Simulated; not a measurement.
Input

```
crystal:
  lattice:
    - [0.0, 3.130895781, 3.130895781]
    - [3.130895781, 0.0, 3.130895781]
    - [3.130895781, 3.130895781, 0.0]
  atoms:
    - { symbol: Pt, position: [0.0, 0.0, 0.0] }
    - { symbol: Se, position: [0.25, 0.25, 0.25] }
    - { symbol: Se, position: [0.75, 0.75, 0.75] }
kpoints:
  mp_grid: { grid: [8, 8, 8] }
  band_path:
    path:
      - [0.0, 0.0, 0.0]
      - [0.5, 0.0, 0.5]
      - [0.625, 0.25, 0.625]
      - [0.375, 0.375, 0.75]
      - [0.5, 0.5, 0.5]
      - [0.5, 0.25, 0.75]
      - [0.1, 0.0, 0.1]
    npoints: 1
hamiltonian:
  xc: pbe
scf:
  occupations: { method: fermi_dirac, width: 0.02 }
  n_extra_bands: 8
magnetization:
  noncollinear: true
  spin_orbit: true
output:
  forces: true
  stress: true
  eigenvalues: true
  write_density: true
  write_potential: true
  elf: true
  volumetric_format: npy
```

Run with:

```sh
dft run input.yaml --threads 2 --pin off --max-ram 2211MiB --backend cpu --events-out ev --progress --plain --runs-dir out
```

Below, planes, directions and counts refer to the conventional cell (a = 6.26 Å, b = 6.26 Å, c = 6.26 Å, α = 90.00°, β = 90.00°, γ = 90.00°).

Space group Fm-3m; started from the fluorite prototype, which need not be the ambient phase.

Method: DFT, PBE with spin-orbit coupling, plane waves, PAW.

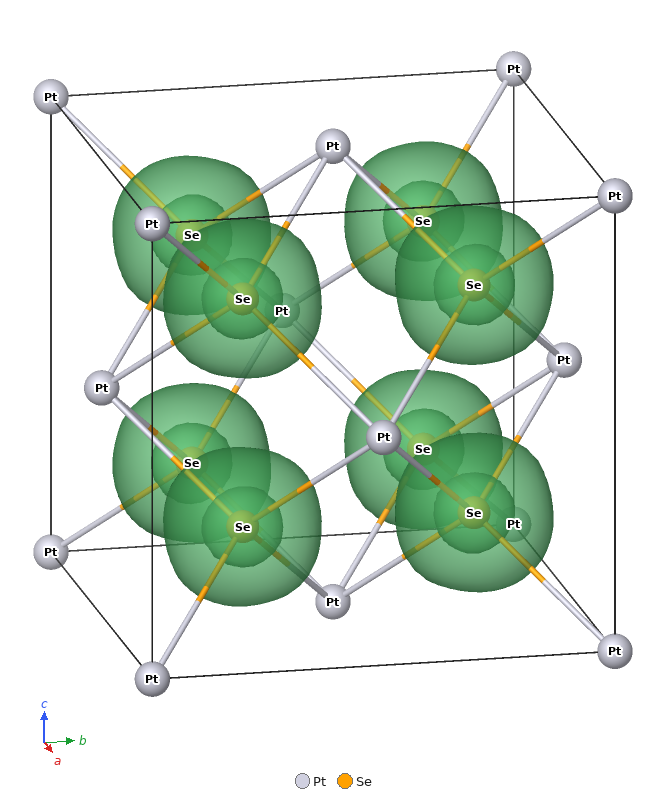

PtSe$_{2}$. Isosurface of the ELF at 0.65 (green), seen slightly off an axis. Only the valence region is drawn (cores and ρ < 0.01 e/Å³ removed). Sticks mark near contacts.

Identify the bonds, lone pairs and shells in this picture.

Answer. The ELF exceeds this value in eight regions wrapped around Se (the valence shell of each), counted in one cell of 12 atoms. Regions shared between cells count once.

Values along some short contacts:
Pt–Se (2.71 Å): the ELF is about 0.35 at the midpoint and 0.25 at its lowest between the atoms.

Run time: the run behind this (3 atoms in its input) took 18 s on 2 threads of Arm Neoverse V1, with a peak memory of 0.57 GiB. The host was shared, and the program was a development build.
